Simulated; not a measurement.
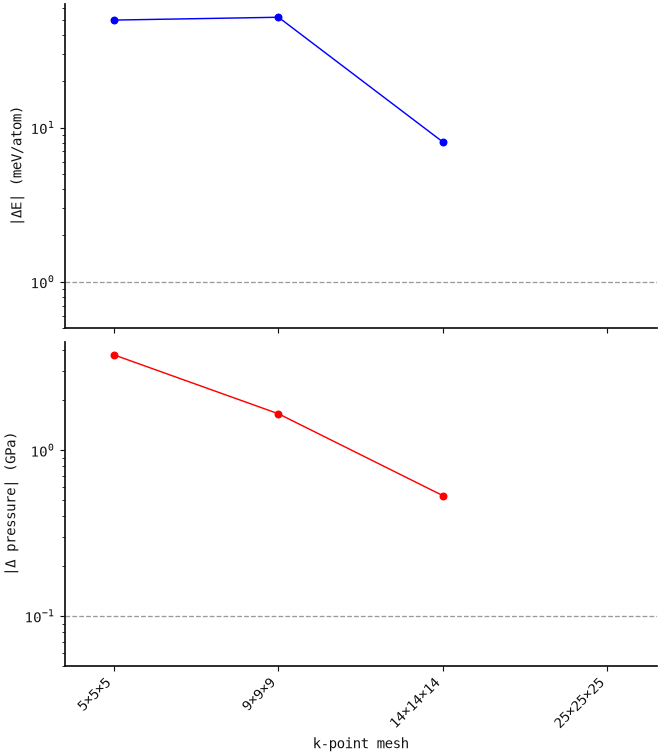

Convergence test: the k-point mesh is varied and all else is held.
The run: B (Pm-3m, 1 atom in the cell), by DFT, PBE, all-electron LAPW, scalar-relativistic; cutoff 281.13 eV, Fermi–Dirac smearing of 0.05 eV.
ΔE is the free energy less its value at the densest setting, 25×25×25.
Dashed lines or grey bands mark the tolerance: 1 meV/atom and 0.1 GPa.

### What is enough for the free energy to 1 meV/atom?

The free energy at the last setting but one, 14×14×14, is still more than 1 meV/atom from the densest setting's value, so the scan doesn't show it converged. It is off by 50 meV/atom at 5×5×5, 52 meV/atom at 9×9×9 and 8.1 meV/atom at 14×14×14 (always above it).

### And the pressure, to 0.1 GPa?

The pressure at the last setting but one, 14×14×14, is still more than 0.1 GPa from the densest setting's value, so the scan doesn't show it converged. It is off by 3.8 GPa at 5×5×5, 1.7 GPa at 9×9×9 and 0.53 GPa at 14×14×14 (always above it).

Run times: 4 timed runs behind this took 0.4 to 7.5 s of wall time each, on one thread (processor not recorded). The program was a development build.
